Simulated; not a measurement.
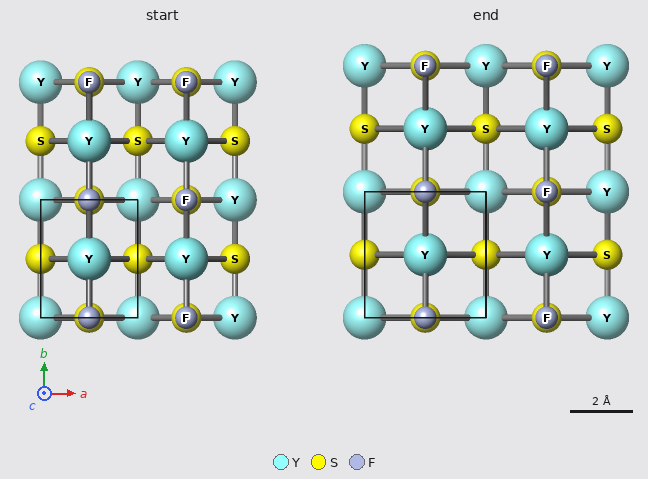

The structure of a crystal of YSF (built on the CrClO-59 type type) before (left) and after (right) a relaxation, at one scale.

Style: ball-and-stick. Shown: the cell of the calculation, repeated 2 × 2 × 1 with one cell outlined, along the c axis.

The calculation used DFT, PBEsol, plane waves, PAW.

The input:
```yaml
crystal:
  lattice:
    - [3.18017856, 0.0, 0.0]
    - [0.0, 3.85456472, 0.0]
    - [0.0, 0.0, 7.92778831]
  atoms:
    - { symbol: "Y", position: [0.0, 0.0, 0.10604032] }
    - { symbol: "Y", position: [0.5, 0.5, 0.89395968] }
    - { symbol: S, position: [0.0, 0.5, 0.68142194] }
    - { symbol: S, position: [0.5, 0.0, 0.31857806] }
    - { symbol: F, position: [0.5, 0.0, 0.9478179] }
    - { symbol: F, position: [0.0, 0.5, 0.0521821] }
kpoints:
  mp_grid: { grid: [6, 6, 4] }
hamiltonian:
  xc: pbesol
scf:
  occupations: { method: fermi_dirac, width: 0.03 }
relax:
  f_tol: 0.01
  cell: {}
  max_steps: 120
```

Launched with:
```bash
dft run input.yaml --threads 2 --pin off --max-ram 2211MiB --backend cpu --events-out ev --progress --plain --runs-dir out
```

Describe what moved and what it gained.

Over 14 accepted moves (17 points after the start) the energy falls by 9.436 eV per cell of the calculation. The largest force component goes from 7 to 0.0022 eV/Å. The pressure goes from 68.19 to 0.01 GPa. At 3 points the geometry stayed and the basis and grid were re-selected for the new cell (energy shift of 0.292 eV per cell of the calculation at most each time). The largest moves relative to the cell, 0.55 Å, are those of Y1 and Y2. Y1 goes along +c. By element the largest moves are Y 0.55 Å, S 0.27 Å, F 0.01 Å. The drawn cell changes as follows: a 3.180 → 3.972 Å (+24.9 %), b 3.855 → 4.122 Å (+6.9 %), c 7.928 → 8.269 Å (+4.3 %); the volume changes by +39.3 %. Near-neighbour distances that change, for instance: Y1–Y2 3.012 → 4.035 Å, Y1–Y1 3.180 → 3.972 Å, Y1–F5 2.025 → 2.722 Å, Y1–F6 1.974 → 2.283 Å. Bond angles that change, for instance: F5–Y2–F5 155.0° → 129.0°, Y2–F5–Y2 155.0° → 129.0°, Y1–S4–Y1 86.7° → 106.7°. The space group stays Pmmn (No. 59). Cost: 66 s on 2 threads of Arm Neoverse V2, on a shared host, peak memory 0.49 GiB.

Limits of the set-up: without a dispersion correction the spacing of layers or molecules that only dispersion holds together is unreliable.
